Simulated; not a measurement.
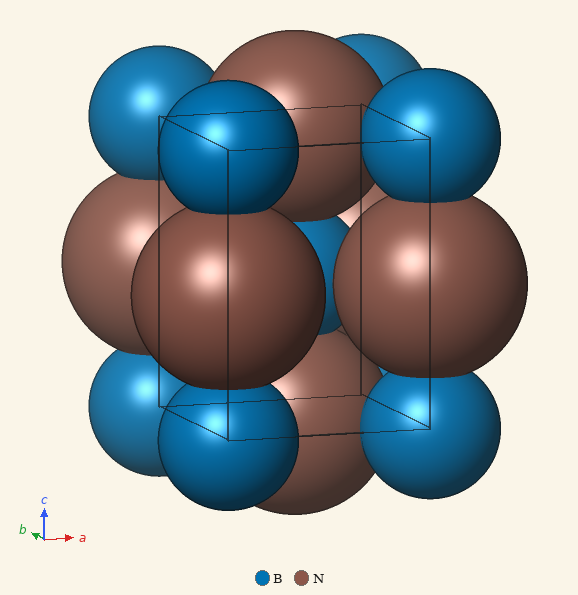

Crystal structure, space-filling style, seen slightly off an axis. The box is the conventional unit cell; atoms on or close to its faces, edges and corners are drawn wherever they repeat.

BN, space group I4/mmm (No. 139), a = 2.534 Å, b = 2.534 Å, c = 3.492 Å, α = 90.00°, β = 90.00°, γ = 90.00°. It goes back to a structure type filled with these elements by a generator (whether the compound takes this form wasn't checked). The cell was then strained or its atoms displaced on purpose. The program was used for an electronic-structure calculation on it.

This one geometry was computed with an electronic-structure code (DFT, plane waves, PAW) at three levels of theory: PBE, HSE06 and r2SCAN. It was relaxed with r2SCAN and then strained.

**Which level gives the highest pressure at this volume, and what does that say about its equilibrium volume?**

Highest: PBE (-14.4 GPa), which points to the largest equilibrium volume. Lowest, with the smallest volume: HSE06 (-26.6 GPa). Levels within 0.5 GPa of each other can't be told apart.

**How does the band gap change with the level of theory?**

PBE: a gap of 0.45 eV, indirect; r2SCAN: a gap of 0.55 eV, indirect; HSE06: a gap of 1.38 eV, indirect.

**Collect the results in a table.**

| level | cutoff (eV) | k-mesh of the run's cell | gap (eV) | pressure (GPa) |
| --- | --- | --- | --- | --- |
| PBE | 420 | 12×12×12 | 0.45 | -14.4 |
| HSE06 | 420 | 8×8×8 | 1.38 | -26.6 |
| r2SCAN | 500 | 12×12×12 | 0.55 | -18.4 |

Gaps are taken on the k-mesh or band path of each run.

Wall-clock times with 2 atoms in the input: PBE single point, 0.44 s; r2SCAN single point, 0.81 s; HSE06 single point, 8.1 s. They ran on 4 threads (processor not recorded). This isn't a like-for-like benchmark. The program was a development build.
